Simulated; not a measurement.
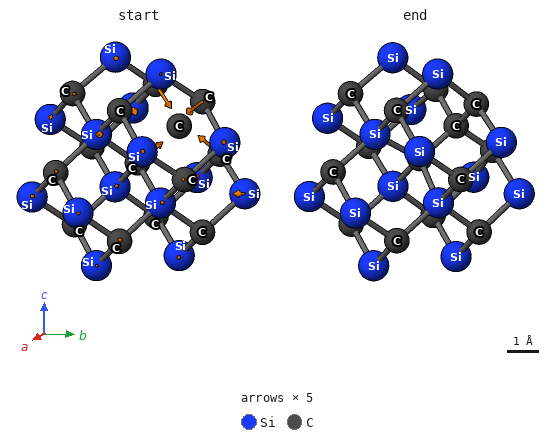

The structure of a defect cell of composition Si₃₁C₃₃ (cell charge +1) before (left) and after (right) a relaxation, at one scale. The orange arrows give the displacements, 5 times their true length.

A ball-and-stick model of the atoms within 4.2 Å of the atom that moves most (axes of the cell of the calculation (origin shifted)), seen slightly off an axis.

Theory: DFT, PBEsol, PAW, plane waves. Settings: plane-wave cutoff 420 eV; k-point mesh 1 × 1 × 1; mesh shifted by (0.25, 0.25, 0.25); collinear spin; atoms relaxed in a fixed cell; force threshold 0.03 eV/Å; at most 80 steps.

> What changed between the two?

A C atom moves most: 0.23 Å along [−1 1 1]. By element the largest moves are C 0.23 Å, Si 0.09 Å. The lattice vectors keep their values. Some distances before and after: C–C 1.890 → 1.653 Å, C–C 1.895 → 1.677 Å, C–C 1.859 → 1.665 Å, C–Si 1.822 → 1.930 Å. Among the angles between lasting bonds that change: C–Si–C 108.1° → 114.8°, Si–C–Si 109.9° → 103.9°, Si–C–Si 109.4° → 103.7°. The energy falls by 2.271 eV per cell of the calculation in 5 geometry steps. Largest force component: 2.3 eV/Å at the start, 0.0088 eV/Å at the end.

Limits of the set-up: the cell is charged, on a uniform background, and energies carry no finite-size correction.

Run time: the PBEsol relaxation behind this (64 atoms in its input) took 42 s of wall time on 7 threads of Arm Neoverse V2. The command was `dft run in.yaml --threads 7 --pin off --max-ram 13300MiB --runs-dir r --events-out ev --progress --plain`. The host was shared, so the time is rough. The program was a development build.
